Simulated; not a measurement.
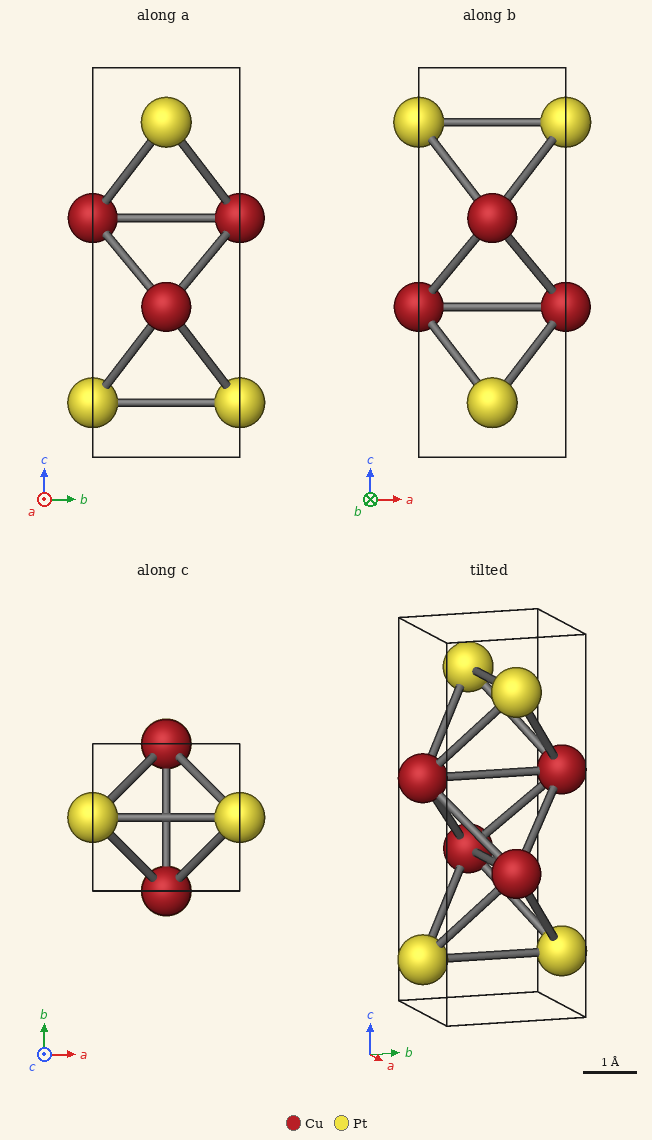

We look at a ball-and-stick model of the crystal along the a axis, along the b axis, along the c axis and slightly off an axis. The lines enclose the conventional unit cell; boundary atoms appear with their images.

Lattice parameters: a = 2.8075 Å, b = 2.8075 Å, c = 7.4395 Å, α = 90.000°, β = 90.000°, γ = 90.000°.

**Record the structure as a CIF with its space group and independent sites, with free fractional coordinates to two decimals.**

```cif
data_structure
_symmetry_space_group_name_H-M 'P 4/n m m :1'
_symmetry_Int_Tables_number 129
_cell_length_a 2.8075
_cell_length_b 2.8075
_cell_length_c 7.4395
_cell_angle_alpha 90.000
_cell_angle_beta 90.000
_cell_angle_gamma 90.000
_cell_volume 58.64
loop_
_atom_site_label
_atom_site_type_symbol
_atom_site_symmetry_multiplicity
_atom_site_Wyckoff_symbol
_atom_site_fract_x
_atom_site_fract_y
_atom_site_fract_z
_atom_site_occupancy
Cu1 Cu 2 c 0.00 0.50 0.39 1
Pt1 Pt 2 c 0.00 0.50 0.86 1
```

The structure comes from a structure type filled with these elements by a generator (whether the compound takes this form wasn't checked). It was relaxed at fixed volume with DFT PBE, scalar-relativistic, plane waves, PAW.

At this level of theory the cell isn't at rest (stretched, at -9 GPa), so its distances can differ from those at equilibrium, the more so the softer the solid.

Run time: the PBE fixed-volume relaxation behind this (4 atoms in its input) took 2.4 min of wall time on one thread of Arm Neoverse V1, with a peak memory of 0.66 GiB. The command was `dft run input.yaml --threads 1 --pin off --max-ram 3072MiB --backend cpu --events-out ev --progress --plain --runs-dir out`. The host was shared, and the program was a development build.
